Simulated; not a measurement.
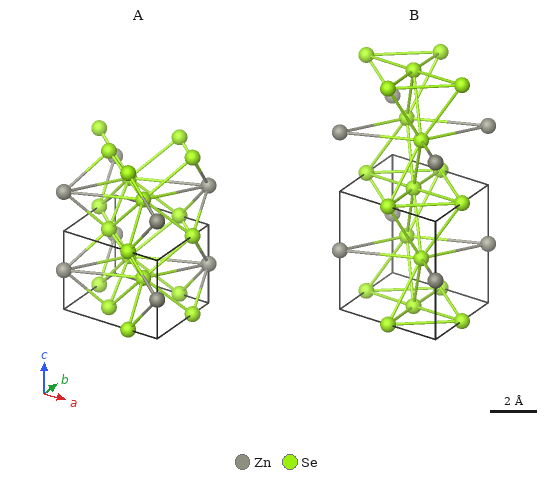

Two geometries of crystalline ZnSe5 (a generated structure, set up in P-62m) (coarse preliminary run), drawn at one scale. One is the start of a relaxation, the other its converged end. Style: ball-and-stick. Shown: the cell of the calculation, repeated 1 × 1 × 2 with one cell outlined, slightly off an axis.

Theory: DFT PBE, scalar-relativistic, plane waves, PAW. Set-up: plane-wave cutoff 420 eV; k-point mesh 3 × 3 × 4; occupations gaussian; smearing width 0.1 eV; no spin polarisation; cell and atoms relaxed; force threshold 0.04 eV/Å; at most 70 steps.

Which geometry has the lower energy?

Answer. Structure A is the relaxed one. After 11 accepted moves (13 points after the start) the energy has fallen by 765 meV per atom. The largest force component goes from 0.0082 to 0.015 eV/Å. Pressure: −8.07 GPa at the start and −0.16 GPa at the end. The line search rejected the trial step at point 10 of the run, counted from 0. The SCF was repeated once at an unchanged geometry on a basis and grid sized afresh for the cell, which shifted the energy by 0.7 meV per atom at most. The largest moves relative to the cell, 1.20 Å, are those of Se atoms. Zn stays in place. The drawn cell changes as follows: a = b 6.660 → 6.498 Å (−2.4 %), c 5.413 → 3.591 Å (−33.7 %); the volume changes by −36.8 %. Among the contacts that change: Se–Zn 4.275 → 2.705 Å, Se–Se 3.330 → 3.881 Å, Se–Se 3.320 → 2.871 Å, Se–Zn 3.845 → 3.752 Å. The space group stays P-62m (No. 189).

A run of the PBE cell relaxation behind this (6 atoms in its input) took 2.9 min (wall time) on one thread of Arm Neoverse V1, with a peak memory of 0.5 GiB. The command was `dft run input.yaml --threads 1 --pin off --max-ram 2560MiB --backend cpu --events-out ev --progress --plain --runs-dir out`. The host was shared, and the program was a development build.
